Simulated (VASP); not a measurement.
The VASP input:

INCAR:
```
ENCUT = 500.000000
ENCUTGW = 120.000000
SIGMA = 0.010000
EDIFF = 1.00e-07
ALGO = EVGW0
GGA = PE
PREC = Accurate
PRECFOCK = Fast
ISMEAR = 0
ISTART = 1
NBANDS = 53
NELM = 120
NOMEGA = 64
NBANDSGW = 12
LASPH = .TRUE.
LCHARG = .FALSE.
LWAVE = .FALSE.
LREAL = .FALSE.
NELMGW = 3
ENCUTGWSOFT = 120
```

KPOINTS:
```
KPOINTS created by Atomic Simulation Environment
0
Gamma
6 6 6
0 0 0
```

POSCAR:
```
Al N
 1.0000000000000000
     0.0000000000000000    2.0188684536385382    2.0188684536385382
     2.0188684536385382    0.0000000000000000    2.0188684536385382
     2.0188684536385382    2.0188684536385382    0.0000000000000000
 Al  N
   1   1
Cartesian
 -0.0000000000000000 -0.0000000000000000  0.0000000000000000
  2.0188684536385382  2.0188684536385382  2.0188684536385382
```

Run as:
```bash
mpirun -np 1 vasp_std
```

System: AlN, space group Fm-3m (No. 225), 2 atoms in the cell, rocksalt type.

Method: G0W0 (first step of an eigenvalue-self-consistent GW0 run) on PBE, plane waves, PAW, 6×6×6 k mesh, 500 eV cutoff, Gaussian smearing of 0.01 eV (VASP).

What do the quasiparticle corrections do to the gap?

The gap on the mesh goes from 4.65 eV in PBE to 6.18 eV, an opening of 1.53 eV. The valence top moves by −0.60 eV and the conduction bottom by +0.93 eV.

These values hold for 49 empty bands and a screening cutoff of 120 eV on this mesh, not for the basis limit.

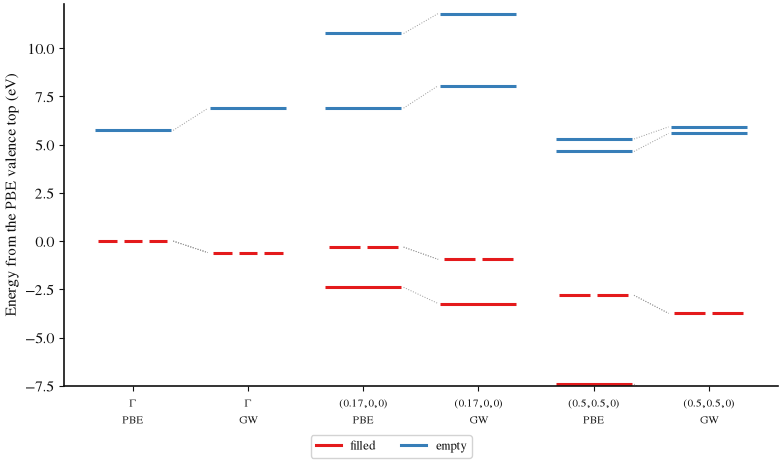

Kohn-Sham (PBE) and quasiparticle levels side by side at points of the k mesh; filled and empty levels have different colours.

Timing: the VASP run behind this (2 atoms in its input) took 6.1 min of wall time on one MPI rank of Intel Xeon Platinum 8488C. The host was shared, so the time is rough.
